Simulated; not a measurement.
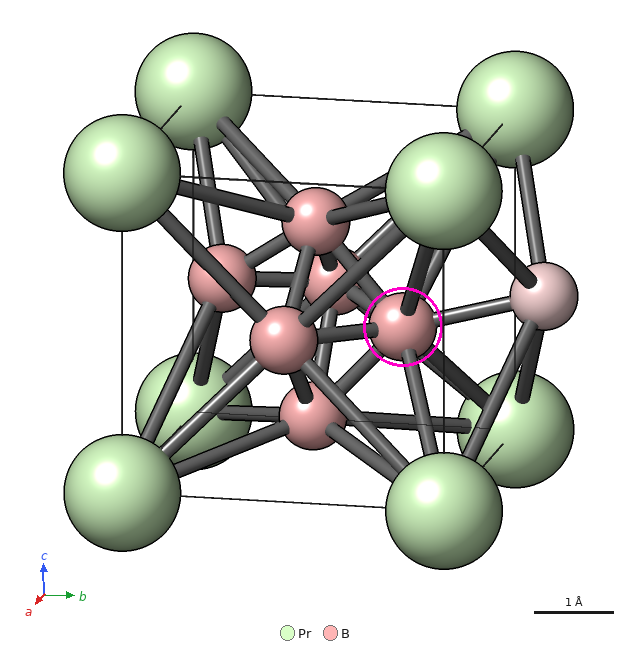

The image is a ball-and-stick drawing of a crystal, viewed slightly off an axis. Lines trace the edges of the unit cell. The neighbours of the ringed atom that lie outside the box are added in fainter colours.

The lattice constants are a = 4.174 Å, b = 4.170 Å, c = 4.193 Å, α = 90.08°, β = 89.77°, γ = 90.31°.

Counted as bonded: B–B up to 1.95 Å, B–Pr up to 3.70 Å (cut-off distances).

### What is the chemical formula?

PrB6. The cell holds 1 Pr, 6 B, counting shared atoms by their share.

### Look at the ringed atom: what is it and what does it bond to?

It is a boron atom, bonded to five B and four Pr (about 1.6 to 1.9 Å to B, 2.9 to 3.3 Å to Pr).

### Identify the parent structure behind the distortion.

It is a distorted form of a primitive cubic structure, space group Pm-3m (No. 221) within 0.60 Å: CaB₆ type.

The geometry is that of a known structure type with the cell strained and the atoms shaken on purpose, without relaxation. It was run through an electronic-structure code as a DFT input.

The run behind this (7 atoms in its input) took 2.6 min of wall time on one thread (processor not recorded). The program was a development build.
